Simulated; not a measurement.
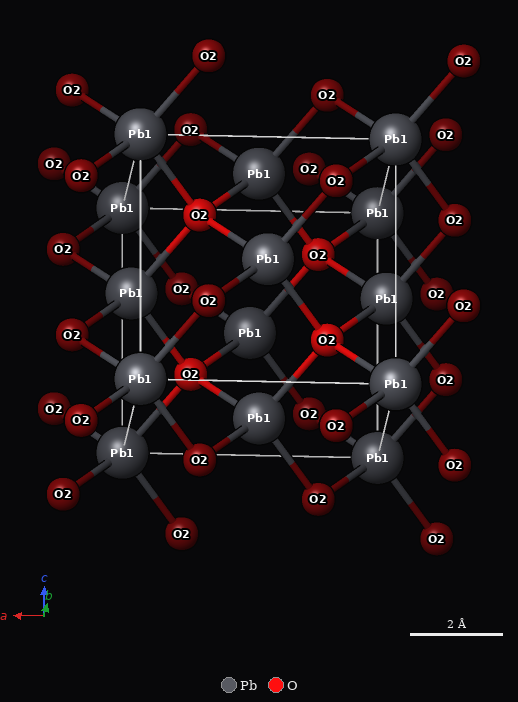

The structure (ball-and-stick view of the cell 4 times as large as that of the calculation, set on its symmetry axes, seen at an oblique angle; neighbours outside the cell are drawn fainter; atoms are numbered from 1 in the order of the input). Near neighbours in the crystal (not all of them lie inside the picture): Pb has 4 O at 2.42 Å; O has 4 Pb at 2.42 Å.

# PbO: GW calculation

PbO (F-43m, 2 atoms in the cell), computed with G0W0 on PBE, plane waves, PAW, no spin polarisation.

The structure was built on a prototype by a generator. The geometry comes from this level: r2SCAN. It belongs to a series of runs on one base structure; here: bands and screening cutoff. Figures and captions count atoms from 1; the log counts them from 0 in places.

**What the program printed**
```
Engine: dft, x86_64-unknown-linux-gnu
Pseudopotentials: kind: paw
Pseudopotential: Pb, paw, valence charge 14, recommended cutoff 420 eV (normal), Pb.paw
Pseudopotential: O, paw, valence charge 6, recommended cutoff 420 eV (normal), O.paw
Functional definition: PBE
  parameter kappa = 0.804
  parameter beta = 0.06672455060314922
  exchange = pbe_x(kappa = kappa, mu = beta*pi^2/3)
  correlation = pbe_c(beta = beta)
Crystal: 2 atoms, lattice volume = 43.846 Å³
Basis set: ecut = 420 eV, 869 PW (Γ)
Bands: 14, of which v1, the nominal top of the filled ones, is band 10 counted from 1 (9 counted from 0)
Symmetry: 24 space group operations
Space group: F-43m (ITA 216), of the structure as read, at distance tolerance 3.5e-5 Å
k-points: 8 of 64 (time reversal used)
Non-local potential: Pb, projectors of the file, l = 0: 2, l = 1: 2, l = 2: 2, l = 3: 2
Non-local potential: O, projectors of the file, l = 0: 2, l = 1: 2, l = 2: 1
PAW form: soft (Blöchl's): semilocal exchange-correlation on the pseudo side does not see the compensation charge
PAW one-centre angular grid: Pb, 590 points (default); XC on 64 Gauss nodes
PAW one-centre angular grid: O, 110 points (default); XC on 64 Gauss nodes
Initial density: superposition of atomic densities (neutral atoms: chi_scale 0, normalization atom), corrected by the library's trained network
Initial wavefunctions: pseudopotential atomic-orbital guess
Functional: x = pbe(κ = 0.804, μ = 0.2195149727645171), c = pbe(β = 0.06672455060314922)
SCF iter   1: F=—  HF=-12473.153223 eV  |F-HF|=—  |Δ(HF+E_count)|=         —  Δρ=4.74e-3  dr2=1.09e-2  ethr=1.77e-3  ⟨swp⟩=4.5  Hψ=516  notcnv=0  defer=12
preconditioner: auto → none  [insulator: Δε(μ)=0.376 eV  Ē_g=16.639 eV  n_scr=14 (ndim 8)  ℏωp=25.1 eV  f_vac=0.080  ε∞_Penn≈3.3]
SCF iter   2: F=—  HF=-12473.154768 eV  |F-HF|=—  |Δ(HF+E_count)|=   1.55e-3  Δρ=6.75e-3  dr2=1.91e-2  ethr=5.47e-5  ⟨swp⟩=2.5  Hψ=282  notcnv=0  defer=11
SCF iter   3: F=—  HF=-12473.151091 eV  |F-HF|=—  |Δ(HF+E_count)|=   3.68e-3  Δρ=4.90e-4  dr2=6.00e-5  ethr=5.47e-5  ⟨swp⟩=2.1  Hψ=158  notcnv=0  defer=11
SCF iter   4: F=—  HF=-12473.151317 eV  |F-HF|=—  |Δ(HF+E_count)|=   2.26e-4  Δρ=1.65e-4  dr2=1.26e-5  ethr=3.00e-7  ⟨swp⟩=2.1  Hψ=213  notcnv=0  defer=11
SCF iter   5: F=—  HF=-12473.151314 eV  |F-HF|=—  |Δ(HF+E_count)|=   3.06e-6  Δρ=4.14e-5  dr2=6.77e-7  ethr=6.32e-8  ⟨swp⟩=2.1  Hψ=184  notcnv=0  defer=11
SCF iter   6: F=-12473.151314 eV  HF=-12473.151314 eV  |F-HF|=5.08e-9  |Δ(HF+E_count)|=   1.50e-7  Δρ=5.89e-6  dr2=1.37e-8  ethr=5.00e-10  ⟨swp⟩=6.8  Hψ=497  notcnv=0
SCF 1 converged in 6 iterations: F = -12473.151314 eV  dr2 = 1.37e-8
  greatest PAW one-centre occupation: 0.981 electrons in one spin orbital (limit 2), on the Pb atom at site 0 (counted from 0), in its partial waves of l = 2
NSCF: frozen V_eff on 8 k-points
G₀W₀ screening: q 1/8
G₀W₀ screening: q 2/8 (q-point 5)
G₀W₀ screening: q 3/8 (q-point 6)
G₀W₀ screening: q 4/8 (q-point 2)
G₀W₀ screening: q 5/8 (q-point 4)
G₀W₀ screening: q 6/8 (q-point 8)
G₀W₀ screening: q 7/8 (q-point 3)
G₀W₀ screening: q 8/8 (q-point 7)
G₀W₀ self-energy: k 1/7
G₀W₀ self-energy: k 2/7
G₀W₀ self-energy: k 3/7
G₀W₀ self-energy: k 4/7
G₀W₀ self-energy: k 5/7
G₀W₀ self-energy: k 6/7
G₀W₀ self-energy: k 7/7
NSCF: frozen V_eff on 1 k-points
SCF converged after 6 iterations
Free energy (F): -12473.151314 eV
Harris-Foulkes:  -12473.151314 eV  (|F-HF|=5.08e-9)
Internal energy: -12473.151314 eV  (E = F + TS)
E sigma→0 (E₀):  -12473.151314 eV
Fermi energy:    7.799242 eV
--- Per-component energies (eV) ---
  E_band       = -72.039090
  E_kinetic    = 461.368897
  E_local      = -1531.960746  (includes V_loc(G=0)·N_el)
  E_nonlocal   = 398.135717
  E_hartree    = 596.600320
  E_xc         = -295.089929
  E_vxc        = -226.997178  (∫ρ·V_xc dr)
  E_paw        = -10560.755467  (= ΣΔE_a)
  E_vpaw       = -365.793807  (= ΣTr[D̂ρ^β])
  E_aug_tail   = 0.002380  (compensation charges beyond the density's cutoff)
  E_ewald      = -1541.452487
  E_smearing   = -0.000000  (= −TS)
  E_closure    = -0.000000  (closes the sum)
  Σ components = -12473.151314   (vs F -12473.151314, Δ=0.00e0)
--- Band table (eV; the first three rows and the last of 8) ---
  k-point 0: bands = ["-9.8832", "-8.6107", "-8.6107", "-8.6107", "-8.5117", "-8.5117", "0.9565", "5.5115", "5.5115", "5.5115", "13.0726", "13.0726", "13.0726", "15.9655"]
  k-point 1: bands = ["-9.9564", "-8.5862", "-8.5862", "-8.5032", "-8.5032", "-8.2695", "0.4831", "5.2683", "5.2683", "5.6485", "10.7915", "13.2512", "13.2512", "17.1007"]
  k-point 2: bands = ["-10.0274", "-8.5835", "-8.5835", "-8.4722", "-8.4722", "-7.8793", "-0.0750", "5.0424", "5.0424", "5.5769", "10.2162", "13.2722", "13.2722", "16.5504"]
  k-point 7: bands = ["-10.0532", "-8.5526", "-8.5498", "-8.4941", "-8.4726", "-7.6630", "-0.0072", "3.9111", "3.9830", "7.7992", "10.2138", "11.0871", "12.9838", "16.5435"]
--- G₀W₀: contour deformation, 8 samples at zero and on the imaginary axis and 2 off it, 64 q-points, 164 empty bands' worth ---
  eigenvalues of the whole cell's RPA ε∞ on this k-mesh (on a slab, of 1 + 4πα/V) = 10.8008, 10.8008, 10.8008; static W/v taken at q = 0 is 0.092586
  bands read: the sum over 174 bands ends inside a degenerate multiplet in 1 slot, whose members it reads at an even weight; the widest, k=1: bands 174 to 175 (counted from 1) at 1/2 each
  gw.qp_kpoints: band_edges: 7 of 8 stored k-points solved, in 1 pass; an edge of the gap read off the rows below is read off those points alone
    valence top: of the k-points left out ik 3 came nearest to being solved in a further pass, in band 10 (counted from 1, as in the quasiparticle table): it holds the edge there only if its correction is more favourable than any solved in that band by at least 1.331 eV; those differ by 0.271 eV
    conduction bottom: of the k-points left out ik 3 came nearest to being solved in a further pass, in band 11 (counted from 1, as in the quasiparticle table): it holds the edge there only if its correction is more favourable than any solved in that band by at least 1.825 eV; those differ by 0.344 eV
  `?` marks the rows in doubt; gw_qp.tsv's column doubts and the gw_qp event give each row's grounds
    ik  band        ε_KS         Σx   Σc(E_QP)       V_xc       Z   E_QP_lin       E_QP  E_QP is
     0     9      5.5115   -25.0311     4.8850   -20.0023  0.5956     5.3647     5.3677  root ?
     0    10      5.5115   -25.0311     4.8850   -20.0023  0.5956     5.3647     5.3677  root ?
     0    11     13.0726    -8.2197    -4.6169   -13.0514  0.7115    13.2962    13.2874  root
     0    12     13.0726    -8.2197    -4.6169   -13.0514  0.7115    13.2962    13.2874  root
     1     9      5.2683   -24.5345     4.9103   -19.4679  0.5969     5.1087     5.1119  root ?
     1    10      5.6485   -21.9438     3.7669   -17.9431  0.6210     5.4096     5.4146  root
     1    11     10.7915    -9.6068    -3.7281   -13.4691  0.6765    10.9287    10.9256  root
     1    12     13.2512    -8.6118    -4.6627   -13.5005  0.6815    13.4848    13.4771  root
     2     9      5.0424   -24.1094     4.9331   -19.0033  0.6072     4.8649     4.8694  root
     2    10      5.5769   -18.6159     2.6015   -15.6506  0.6560     5.1804     5.2132  root
     2    11     10.2162   -12.5159    -3.0174   -15.7784  0.6607    10.4723    10.4614  root
     2    12     13.2722    -8.6818    -4.6300   -13.5220  0.7006    13.4903    13.4824  root
     4     9      4.6398   -23.2477     4.9506   -18.1218  0.5779     4.4616     4.4645  root ?
     4    10      7.1301   -22.0607     2.8340   -19.0499  0.6436     6.9485     6.9532  root
     4    11      9.7853   -10.0746    -3.2643   -13.4445  0.6884     9.8924     9.8910  root
     4    12     12.0710    -9.3619    -4.1237   -13.6572  0.6671    12.2458    12.2425  root
     5     9      5.0281   -24.0729     4.9421   -18.9609  0.5955     4.8557     4.8582  root ?
     5    10      6.7854   -22.2653     3.0963   -18.9819  0.6385     6.5927     6.5983  root
     5    11     10.5637   -10.6153    -3.4857   -14.2680  0.6645    10.7359    10.7306  root
     5    12     11.5031    -8.5446    -3.9887   -12.6511  0.6774    11.6229    11.6209  root
     6     9      4.2661   -22.5168     4.9388   -17.3690  0.6013     4.0511     4.0571  root
     6    10      7.6197   -22.8890     2.7207   -20.0027  0.6514     7.4503     7.4542  root
     6    11      8.2281    -7.3242    -3.3517   -10.5772  0.7167     8.1307     8.1294  root
     6    12     13.6696   -10.5421    -4.7348   -15.6123  0.6670    14.0292    14.0049  root
     7     9      3.9830   -22.0274     4.9922   -16.7860  0.5978     3.7281     3.7338  root ?
     7    10      7.7992   -23.4799     2.7381   -20.6487  0.6485     7.7051     7.7061  root
     7    11     10.2138   -10.0632    -3.4126   -13.6019  0.6683    10.3424    10.3399  root
     7    12     11.0871    -8.5009    -3.9404   -12.5800  0.8152    11.2398    11.2257  root
```

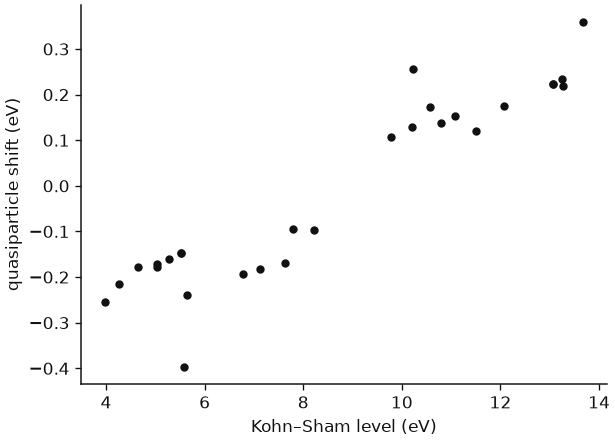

Quasiparticle corrections (linearised) against the Kohn–Sham levels, for the bands and k-points computed. On this mesh the gap goes from 0.43 to 0.42 eV.

This output came from the following input.

**The input**
```yaml
crystal:
  lattice:
    - [0.0, 2.7987768025, 2.7987768025]
    - [2.7987768025, 0.0, 2.7987768025]
    - [2.7987768025, 2.7987768025, 0.0]
  atoms:
    - { symbol: Pb, position: [0.0, 0.0, 0.0] }
    - { symbol: O, position: [0.25, 0.25, 0.25] }
kpoints:
  mp_grid: { grid: [4, 4, 4] }
hamiltonian:
  xc: pbe
scf:
  occupations: { method: fixed }
gw:
  n_empty_bands: 164
  ecut_chi: 140
  qp_bands: [v2, c2]
  qp_kpoints: band_edges
  screening: { model: contour_deformation }
```

Launched with:
```bash
dft run input.yaml --threads 2 --pin off --max-ram 3686MiB --backend cpu --events-out ev --progress --plain --runs-dir out
```

**Key numbers**

- outcome: converged
- space group (tolerance 0.01 Å): F-43m (216)
- electrons treated: 20
- free energy: −12473.1513 eV
- Fermi energy: 7.799 eV
- gap on the k-point mesh: 0.43 eV
- quasiparticle gap on the mesh: 0.42 eV
- hardware: 2 threads of Intel Xeon (Granite Rapids), 12 GiB of memory available, shared host
- wall time: 9.1 s (CPU time 17 s)
- peak memory: 0.49 GiB

**Notes**

The GW levels are not extrapolated in basis or mesh. Spin–orbit coupling is left out, which matters for Pb.
